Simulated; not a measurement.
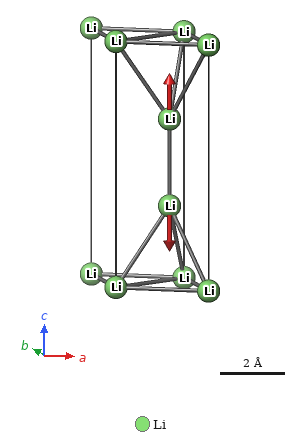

Lattice vibrations of solid Li (a generated structure), space group P-6m2 (No. 187), at the zone centre. The optical levels lie at 69i (×2), 102 (×2), 281, 284 cm⁻¹. One mode is drawn. The red arrows give the relative displacements of the atoms. The picture is a ball-and-stick view of the cell of the calculation, seen slightly off an axis.

These are results of DFT PBE, scalar-relativistic, plane waves, PAW, not measurements. Settings: plane-wave cutoff 420 eV; k-point mesh 18 × 18 × 6; occupations fermi dirac; smearing width 0.15 eV; no spin polarisation.

The frequencies depend somewhat on the k-mesh and the smearing.

Question: Which of these frequencies is the drawn mode's?

Answer: The level at 281 cm⁻¹. This is the A₁′ mode, optical level 3 of 4, counted from below (1 lower level is imaginary, so the structure is unstable), Raman-active by symmetry. The Li (1a) atoms stay at rest; all motion is along c; atoms of one kind move against one another, with no net shift of their sublattice.

The PBE phonon run behind this needed 5.1 min of wall time on one thread of Arm Neoverse V2, with a peak memory of 1.3 GiB. Launch command: `dft run input.yaml --threads 1 --pin off --max-ram 3072MiB --backend cpu --events-out ev --progress --plain --runs-dir out`. The host was shared, and the program was a development build.
